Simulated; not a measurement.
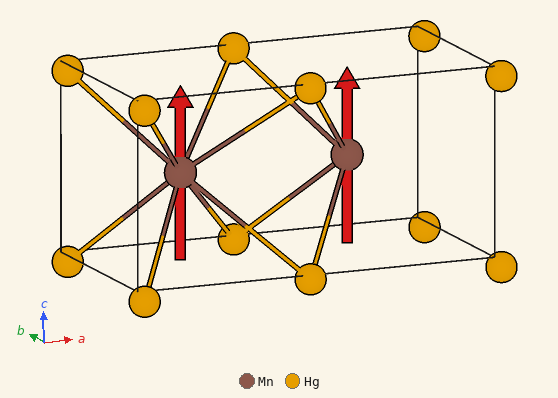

The crystal in a ball-and-stick representation, seen slightly off an axis. The edges of the simulation cell are marked. Arrows are the site magnetic moments above 0.25 μB; longer means larger, and red and blue are up and down (without spin-orbit coupling the axis itself is arbitrary).

This is the lowest state found for MnHg. Computational set-up: DFT, PAW plane waves, PBE0, an energy cutoff of 420 eV, a 3×6×6 mesh of k-points, Fermi-Dirac smearing of 0.1 eV, collinear spins.

### How are the moments ordered?

Ferromagnetic (within this cell). Site moments: 2 Mn +4.1 to +4.2 μB. The net spin moment of the whole cell is 8.5 μB.

The structure is a known structure type with the cell strained and the atoms shaken on purpose; no relaxation was done. A calculation with the program used it as input.

At this level of theory the cell isn't at rest (compressed, at 22 GPa and force components up to 2.3 eV/Å), so its distances can differ from those at equilibrium, the more so the softer the solid, and its magnetic state may change on relaxation.

Run time: the run behind this (4 atoms in its input) took 12 min on 2 threads (processor not recorded). The program was a development build.
